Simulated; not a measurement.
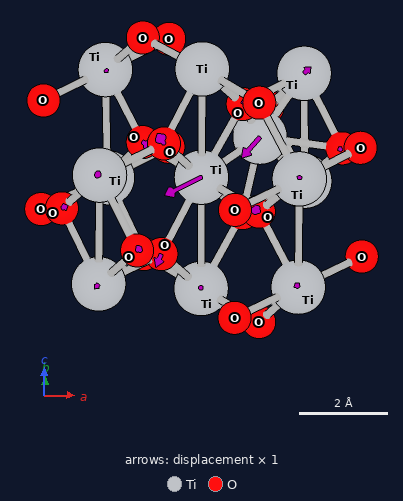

A relaxation of a defect cell of composition Ti25O48. The starting structure is drawn; purple arrows show the displacements, at their true length.

The picture is a ball-and-stick view of the atoms within 4.2 Å of the atom that moves most (axes of the cell of the calculation (origin shifted)), seen from a free direction.

All numbers below come from an electronic-structure code, DFT, PBEsol, PAW, plane waves. Settings: plane-wave cutoff 420 eV; k-point mesh 1 × 1 × 1; mesh shifted by (0.25, 0.25, 0.25); collinear spin; atoms relaxed in a fixed cell; force threshold 0.03 eV/Å; at most 80 steps.

Which element moves most?

Answer. Titanium: up to 1.19 Å, against 0.45 Å for oxygen.

Describe the change and its energy.

Answer. After 15 accepted moves (19 points after the start) the energy has fallen by 17.811 eV per cell of the calculation. The largest force component goes from 41 to 0.022 eV/Å. The line search rejected the trial steps at points 10, 12, 15, 17 of the run, counted from 0. The atom that moves furthest is a Ti atom (1.19 Å along [−1 −1 0]). Largest moves by element: Ti 1.19 Å, O 0.45 Å. The cell doesn't change. Among the contacts that change: O–Ti 1.931 → 3.245 Å, O–Ti 1.992 → 3.268 Å, O–Ti 3.489 → 2.229 Å, O–Ti 3.458 → 2.216 Å. New near contacts form, among them: O–Ti (2.71 → 2.05 Å), O–Ti (2.76 → 2.07 Å), O–Ti (3.46 → 2.22 Å), O–Ti (3.49 → 2.23 Å). Near contacts open, among them: O–Ti (1.93 → 3.24 Å), O–Ti (1.99 → 3.27 Å). Among the angles between lasting bonds that change: Ti–O–Ti 165.4° → 119.3°, Ti–O–Ti 129.5° → 89.3°, Ti–O–Ti 129.4° → 90.9°. The program noted that the starting moments weren't kept.

Cost: the PBEsol relaxation behind this (73 atoms in its input) took 37 s on one NVIDIA GB200 GPU, with 8 threads of Arm Neoverse V2. The command was `dft run in.yaml --threads 8 --pin off --max-ram 118750MiB --runs-dir r --events-out ev --progress --plain --backend cuda --devices 0, --max-vram 170GiB`. The host was shared, so the time is rough. The program was a development build.
